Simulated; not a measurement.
Sr$_{3}$SnO: geometry relaxation (part 1 of 2)

Sr$_{3}$SnO (5 atoms in the cell), computed with DFT, PBE, dispersion d3bj, plane waves, PAW, no spin polarisation.

The structure was made by a generator, so it may or may not be a known phase.

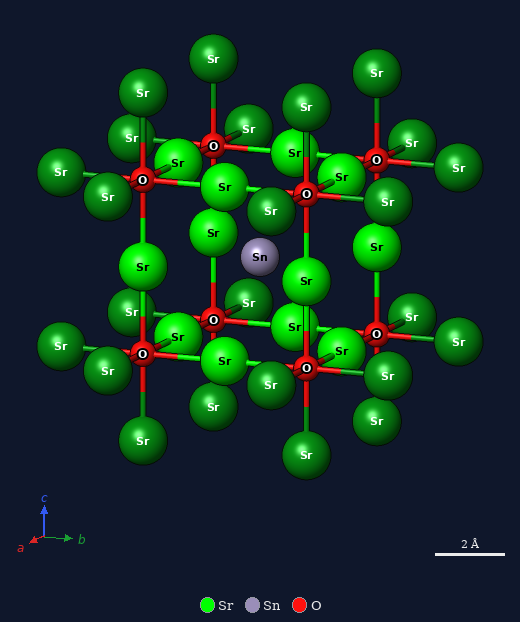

*The starting structure (ball-and-stick view of the cell of the calculation, seen slightly off an axis; neighbours outside the cell are drawn fainter).*

**Input**
```yaml
crystal:
  lattice:
    - [5.1711011557, 0.0, 0.0]
    - [0.0, 5.1711011557, 0.0]
    - [0.0, 0.0, 5.1711011557]
  atoms:
    - { symbol: Sr, position: [0.0, 0.5, 0.0] }
    - { symbol: Sr, position: [0.0, 0.0, 0.5] }
    - { symbol: Sr, position: [0.5, 0.0, 0.0] }
    - { symbol: Sn, position: [0.5, 0.5, 0.5] }
    - { symbol: O, position: [0.0, 0.0, 0.0] }
basis:
  ecutwfc: 420
  ecutrho_ratio: 4
kpoints:
  mp_grid: { grid: [8, 8, 8] }
hamiltonian:
  xc: pbe
  dispersion: d3bj
scf:
  occupations: { method: gaussian, width: 0.1 }
output:
  forces: true
  eigenvalues: true
  stress: true
relax:
  adjacent_minimum: "off"
  f_tol: 0.01
  max_steps: 80
  cell: { stress_tol: 0.05 }
```

Run as:
```bash
dft run input.yaml --threads 1 --pin off --max-ram 2560MiB --backend cpu --events-out ev --progress --plain --runs-dir out
```

**What the program printed**
```
Engine: dft, x86_64-unknown-linux-gnu
Pseudopotentials: kind: paw
Pseudopotential: Sr, paw, valence charge 10, recommended cutoff 420 eV (normal), Sr.paw
Pseudopotential: Sn, paw, valence charge 14, recommended cutoff 420 eV (normal), Sn.paw
Pseudopotential: O, paw, valence charge 6, recommended cutoff 420 eV (normal), O.paw
Functional definition: PBE
  parameter kappa = 0.804
  parameter beta = 0.06672455060314922
  exchange = pbe_x(kappa = kappa, mu = beta*pi^2/3)
  correlation = pbe_c(beta = beta)
Crystal: 5 atoms, lattice volume = 138.277 Å³
Basis set: ecut = 420 eV, 2721 PW (Γ), exchange–correlation on 72×72×72 points (8 copies of the dense FFT grid, shifted against one another)
Bands: 30, of which v1, the nominal top of the filled ones, is band 25 counted from 1 (24 counted from 0)
Symmetry: 48 space group operations
Space group: Pm-3m (ITA 221), of the structure as read, at distance tolerance 5.2e-5 Å
k-points: 35 of 512
Non-local potential: Sr, projectors of the file, l = 0: 3, l = 1: 2, l = 2: 2
Non-local potential: Sn, projectors of the file, l = 0: 2, l = 1: 2, l = 2: 2, l = 3: 2
Non-local potential: O, projectors of the file, l = 0: 2, l = 1: 2, l = 2: 1
PAW form: soft (Blöchl's): semilocal exchange-correlation on the pseudo side does not see the compensation charge
PAW one-centre angular grid: Sr, 110 points (default); XC on 64 Gauss nodes
PAW one-centre angular grid: Sn, 590 points (default); XC on 64 Gauss nodes
PAW one-centre angular grid: O, 110 points (default); XC on 64 Gauss nodes
Initial density: superposition of atomic densities (neutral atoms: chi_scale 0, normalization atom), corrected by the library's trained network
Initial wavefunctions: pseudopotential atomic-orbital guess
Functional: x = pbe(κ = 0.804, μ = 0.2195149727645171), c = pbe(β = 0.06672455060314922)
SCF iter   1: F=—  HF=-17230.774934 eV  |F-HF|=—  |Δ(HF+E_count)|=         —  Δρ=3.12e-3  dr2=3.22e-2  ethr=1.77e-3  ⟨swp⟩=9.1  Hψ=5684  notcnv=0
preconditioner: auto → Resta (q_TF=auto, 2.303 Å⁻¹)  ε∞=2.8  [insulator: Δε(μ)=0.127 eV  Ē_g=15.639 eV  σ=0.100 eV  W_gap=0.63  n_scr=26 (ndim 8)  ℏωp=20.9 eV  f_vac=0.000  D(μ)=0.17/eV (n_scr^D=0)  ε∞_Penn≈2.8]
SCF iter   2: F=—  HF=-17230.768628 eV  |F-HF|=—  |Δ(HF+E_count)|=   6.31e-3  Δρ=2.40e-3  dr2=6.35e-3  ethr=6.43e-5  ⟨swp⟩=2.4  Hψ=2059  notcnv=0  defer=7
SCF iter   3: F=—  HF=-17230.767326 eV  |F-HF|=—  |Δ(HF+E_count)|=   1.30e-3  Δρ=5.26e-4  dr2=1.59e-3  ethr=1.27e-5  ⟨swp⟩=2.0  Hψ=1521  notcnv=0  defer=7
SCF iter   4: F=—  HF=-17230.766916 eV  |F-HF|=—  |Δ(HF+E_count)|=   4.10e-4  Δρ=2.85e-4  dr2=2.73e-4  ethr=3.19e-6  ⟨swp⟩=2.0  Hψ=1207  notcnv=0  defer=7
SCF iter   5: F=—  HF=-17230.766850 eV  |F-HF|=—  |Δ(HF+E_count)|=   6.54e-5  Δρ=6.37e-5  dr2=8.97e-6  ethr=5.45e-7  ⟨swp⟩=2.8  Hψ=1692  notcnv=0  defer=7
SCF iter   6: F=—  HF=-17230.766477 eV  |F-HF|=—  |Δ(HF+E_count)|=   3.73e-4  Δρ=1.50e-5  dr2=2.77e-7  ethr=1.79e-8  ⟨swp⟩=2.0  Hψ=1781  notcnv=0  defer=7
SCF iter   7: F=-17230.766477 eV  HF=-17230.766477 eV  |F-HF|=3.88e-9  |Δ(HF+E_count)|=   1.76e-7  Δρ=2.80e-6  dr2=6.81e-9  ethr=2.00e-10  ⟨swp⟩=11.4  Hψ=5477  notcnv=0
SCF 1 converged in 7 iterations: F = -17230.766477 eV  dr2 = 6.81e-9
  greatest PAW one-centre occupation: 0.990 electrons in one spin orbital (limit 2), on the Sn atom at site 3 (counted from 0), in its partial waves of l = 2
relax step   1: F+E_penalty+E_count = -17230.76647711 eV  Δ(F+E_penalty+E_count) = +0.000e0 eV  max|allowed force component| = 2.992e-28 eV/Å  Δτ_max = 0.0000 Å  P = -1.572 GPa  Ω = 138.277 Å³  (7 SCF iters, dr2 threshold 1.00e-7 eV, accepted)
Crystal: 5 atoms, lattice volume = 131.007 Å³
Basis set: ecut = 420 eV, 2553 PW (Γ), exchange–correlation on 72×72×72 points (8 copies of the dense FFT grid, shifted against one another)
Initial density: handed on by an earlier stage of this run
Initial wavefunctions: those handed on with the density
iter 1 solved again at ethr=6.74e-6 eV; its pass at ethr=3.10e-3 eV (dr2=3.37e-3 eV) is discarded
SCF iter   1: F=—  HF=-17230.788452 eV  |F-HF|=—  |Δ(HF+E_count)|=         —  Δρ=1.49e-3  dr2=4.08e-3  ethr=6.74e-6  ⟨swp⟩=3.1  Hψ=6907  notcnv=0
preconditioner: auto → Resta (q_TF=auto, 2.324 Å⁻¹)  ε∞=2.9  [insulator: Δε(μ)=0.130 eV  Ē_g=15.650 eV  σ=0.100 eV  W_gap=0.58  n_scr=26 (ndim 8)  ℏωp=21.5 eV  f_vac=0.000  D(μ)=0.23/eV (n_scr^D=0)  ε∞_Penn≈2.9]
SCF iter   2: F=—  HF=-17230.787674 eV  |F-HF|=—  |Δ(HF+E_count)|=   7.78e-4  Δρ=8.61e-4  dr2=6.61e-4  ethr=6.74e-6  ⟨swp⟩=2.0  Hψ=1819  notcnv=0
SCF iter   3: F=—  HF=-17230.787814 eV  |F-HF|=—  |Δ(HF+E_count)|=   1.40e-4  Δρ=3.90e-4  dr2=2.24e-4  ethr=1.32e-6  ⟨swp⟩=2.0  Hψ=1644  notcnv=0
SCF iter   4: F=—  HF=-17230.787565 eV  |F-HF|=—  |Δ(HF+E_count)|=   2.49e-4  Δρ=2.28e-4  dr2=5.99e-5  ethr=4.47e-7  ⟨swp⟩=2.0  Hψ=1563  notcnv=0
SCF iter   5: F=—  HF=-17230.787571 eV  |F-HF|=—  |Δ(HF+E_count)|=   5.90e-6  Δρ=6.32e-5  dr2=5.63e-6  ethr=1.20e-7  ⟨swp⟩=2.0  Hψ=1541  notcnv=0
SCF iter   6: F=-17230.787572 eV  HF=-17230.787572 eV  |F-HF|=8.73e-8  |Δ(HF+E_count)|=   1.87e-6  Δρ=1.17e-5  dr2=1.87e-7  ethr=1.00e-9  ⟨swp⟩=5.7  Hψ=5671  notcnv=0
SCF 2 converged in 6 iterations: F = -17230.787572 eV  dr2 = 1.87e-7
relax step   2: F+E_penalty+E_count = -17230.78757248 eV  Δ(F+E_penalty+E_count) = -2.110e-2 eV  max|allowed force component| = 1.081e-29 eV/Å  Δτ_max = 0.0000 Å  P = +0.957 GPa  Ω = 131.007 Å³  energy of the carried Pulay correction = +4.441e-3 eV  (6 SCF iters, dr2 threshold 5.00e-7 eV, accepted)
Crystal: 5 atoms, lattice volume = 133.665 Å³
iter 1 solved again at ethr=1.09e-6 eV; its pass at ethr=3.10e-3 eV (dr2=5.47e-4 eV) is discarded
SCF iter   1: F=—  HF=-17230.793688 eV  |F-HF|=—  |Δ(HF+E_count)|=         —  Δρ=5.57e-4  dr2=5.75e-4  ethr=1.09e-6  ⟨swp⟩=2.5  Hψ=6605  notcnv=0
preconditioner: auto → Resta (q_TF=auto, 2.316 Å⁻¹)  ε∞=2.8  [insulator: Δε(μ)=0.132 eV  Ē_g=15.682 eV  σ=0.100 eV  W_gap=0.63  n_scr=26 (ndim 8)  ℏωp=21.3 eV  f_vac=0.000  D(μ)=0.18/eV (n_scr^D=0)  ε∞_Penn≈2.8]
SCF iter   2: F=—  HF=-17230.793574 eV  |F-HF|=—  |Δ(HF+E_count)|=   1.14e-4  Δρ=3.05e-4  dr2=9.01e-5  ethr=1.09e-6  ⟨swp⟩=2.0  Hψ=1819  notcnv=0
SCF iter   3: F=—  HF=-17230.793282 eV  |F-HF|=—  |Δ(HF+E_count)|=   2.92e-4  Δρ=1.15e-4  dr2=2.07e-5  ethr=1.80e-7  ⟨swp⟩=2.0  Hψ=1644  notcnv=0
SCF iter   4: F=—  HF=-17230.793288 eV  |F-HF|=—  |Δ(HF+E_count)|=   5.40e-6  Δρ=9.72e-5  dr2=1.11e-5  ethr=4.15e-8  ⟨swp⟩=2.0  Hψ=1581  notcnv=0
SCF iter   5: F=-17230.793287 eV  HF=-17230.793287 eV  |F-HF|=9.59e-8  |Δ(HF+E_count)|=   5.91e-7  Δρ=1.40e-5  dr2=3.27e-7  ethr=1.00e-9  ⟨swp⟩=5.7  Hψ=5480  notcnv=0
SCF 3 converged in 5 iterations: F = -17230.793287 eV  dr2 = 3.27e-7
relax step   3: F+E_penalty+E_count = -17230.79328711 eV  Δ(F+E_penalty+E_count) = -5.715e-3 eV  max|allowed force component| = 1.271e-29 eV/Å  Δτ_max = 0.0000 Å  P = -0.052 GPa  Ω = 133.665 Å³  energy of the carried Pulay correction = +2.789e-3 eV  (5 SCF iters, dr2 threshold 5.00e-7 eV, accepted)
Crystal: 5 atoms, lattice volume = 133.526 Å³
iter 1 solved again at ethr=2.24e-9 eV; its pass at ethr=3.10e-3 eV (dr2=1.12e-6 eV) is discarded
SCF iter   1: F=—  HF=-17230.793704 eV  |F-HF|=—  |Δ(HF+E_count)|=         —  Δρ=3.13e-5  dr2=2.11e-6  ethr=2.24e-9  ⟨swp⟩=3.9  Hψ=6704  notcnv=0
preconditioner: auto → Resta (q_TF=auto, 2.316 Å⁻¹)  ε∞=2.9  [insulator: Δε(μ)=0.132 eV  Ē_g=15.669 eV  σ=0.100 eV  W_gap=0.62  n_scr=26 (ndim 8)  ℏωp=21.3 eV  f_vac=0.000  D(μ)=0.19/eV (n_scr^D=0)  ε∞_Penn≈2.9]
SCF iter   2: F=—  HF=-17230.793396 eV  |F-HF|=—  |Δ(HF+E_count)|=   3.08e-4  Δρ=1.79e-5  dr2=2.50e-7  ethr=2.24e-9  ⟨swp⟩=2.1  Hψ=1930  notcnv=0
SCF iter   3: F=—  HF=-17230.793396 eV  |F-HF|=—  |Δ(HF+E_count)|=   4.62e-8  Δρ=6.59e-6  dr2=6.91e-8  ethr=5.01e-10  ⟨swp⟩=2.1  Hψ=1648  notcnv=0
SCF iter   4: F=—  HF=-17230.793396 eV  |F-HF|=—  |Δ(HF+E_count)|=   1.04e-8  Δρ=3.60e-6  dr2=9.15e-9  ethr=1.38e-10  ⟨swp⟩=2.0  Hψ=1574  notcnv=0
SCF iter   5: F=-17230.793396 eV  HF=-17230.793396 eV  |F-HF|=6.55e-11  |Δ(HF+E_count)|=  7.82e-10  Δρ=1.05e-6  dr2=9.22e-10  ethr=1.35e-11  ⟨swp⟩=4.7  Hψ=3576  notcnv=0
SCF 4 converged in 5 iterations: F = -17230.793396 eV  dr2 = 9.22e-10
relax step   4: F+E_penalty+E_count = -17230.79339620 eV  Δ(F+E_penalty+E_count) = -1.091e-4 eV  max|allowed force component| = 2.981e-30 eV/Å  Δτ_max = 0.0000 Å  P = -0.001 GPa  Ω = 133.526 Å³  energy of the carried Pulay correction = +2.875e-3 eV  (5 SCF iters, dr2 threshold 6.76e-9 eV, accepted)
Initial wavefunctions: pseudopotential atomic-orbital guess (no wavefunctions were taken with the density)
iter 1 solved again at ethr=4.06e-7 eV; its pass at ethr=3.10e-3 eV (dr2=2.03e-4 eV) is discarded
SCF iter   1: F=—  HF=-17230.791319 eV  |F-HF|=—  |Δ(HF+E_count)|=         —  Δρ=1.07e-4  dr2=2.38e-6  ethr=4.06e-7  ⟨swp⟩=4.1  Hψ=9223  notcnv=0
preconditioner: auto → Resta (q_TF=auto, 2.316 Å⁻¹)  ε∞=2.9  [insulator: Δε(μ)=0.132 eV  Ē_g=15.670 eV  σ=0.100 eV  W_gap=0.62  n_scr=26 (ndim 8)  ℏωp=21.3 eV  f_vac=0.000  D(μ)=0.19/eV (n_scr^D=0)  ε∞_Penn≈2.9]
SCF iter   2: F=—  HF=-17230.791003 eV  |F-HF|=—  |Δ(HF+E_count)|=   3.15e-4  Δρ=5.22e-5  dr2=1.20e-6  ethr=4.77e-9  ⟨swp⟩=2.1  Hψ=1914  notcnv=0
SCF iter   3: F=—  HF=-17230.791004 eV  |F-HF|=—  |Δ(HF+E_count)|=   8.29e-7  Δρ=2.70e-5  dr2=1.84e-7  ethr=2.39e-9  ⟨swp⟩=2.0  Hψ=1555  notcnv=0
SCF iter   4: F=—  HF=-17230.791005 eV  |F-HF|=—  |Δ(HF+E_count)|=   2.79e-7  Δρ=1.90e-6  dr2=1.36e-9  ethr=3.68e-10  ⟨swp⟩=2.0  Hψ=1542  notcnv=0
SCF iter   5: F=—  HF=-17230.791005 eV  |F-HF|=—  |Δ(HF+E_count)|=   2.59e-9  Δρ=5.92e-7  dr2=1.72e-10  ethr=2.71e-12  ⟨swp⟩=2.0  Hψ=1684  notcnv=0
SCF iter   6: F=-17230.791005 eV  HF=-17230.791005 eV  |F-HF|=0.00e0  |Δ(HF+E_count)|=  1.78e-10  Δρ=4.54e-8  dr2=2.76e-12  ethr=1.00e-12  ⟨swp⟩=6.3  Hψ=4367  notcnv=0
SCF 5 converged in 6 iterations: F = -17230.791005 eV  dr2 = 2.76e-12
relax step   5: F+E_penalty+E_count = -17230.79100456 eV  Δ(F+E_penalty+E_count) = +2.392e-3 eV  max|allowed force component| = 7.507e-30 eV/Å  Δτ_max = 0.0000 Å  P = -0.032 GPa  Ω = 133.526 Å³  stress off target by 3.24e-2 GPa  SCF on the basis re-selected at this cell (its energy is not comparable with the rows above)  (6 SCF iters)
```

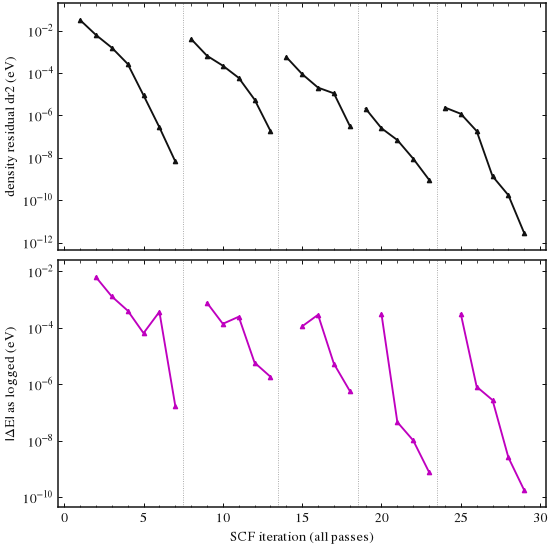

*Convergence of the self-consistent field: density residual dr2 and size of the energy change against the SCF iteration. The dotted lines part the SCF passes of the relaxation: geometry steps, rejected trials and re-solves on a re-selected basis.*

The 5 passes take 5 to 7 iterations each, 29 in all.

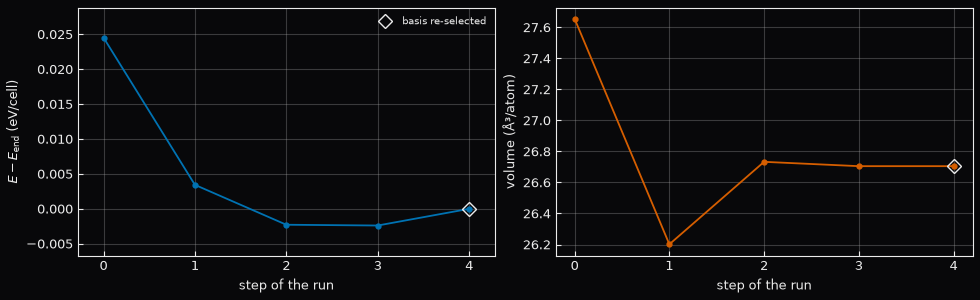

*Progress of the relaxation, step by step (the first geometry is step 0 here and step 1 in the log).*

Time and hardware: the run behind this (5 atoms in its input) took 21 s (wall time) on one thread of Intel Xeon 6975P-C (Granite Rapids), with a peak memory of 0.48 GiB. The host was shared, so the time is rough. The program was a development build.
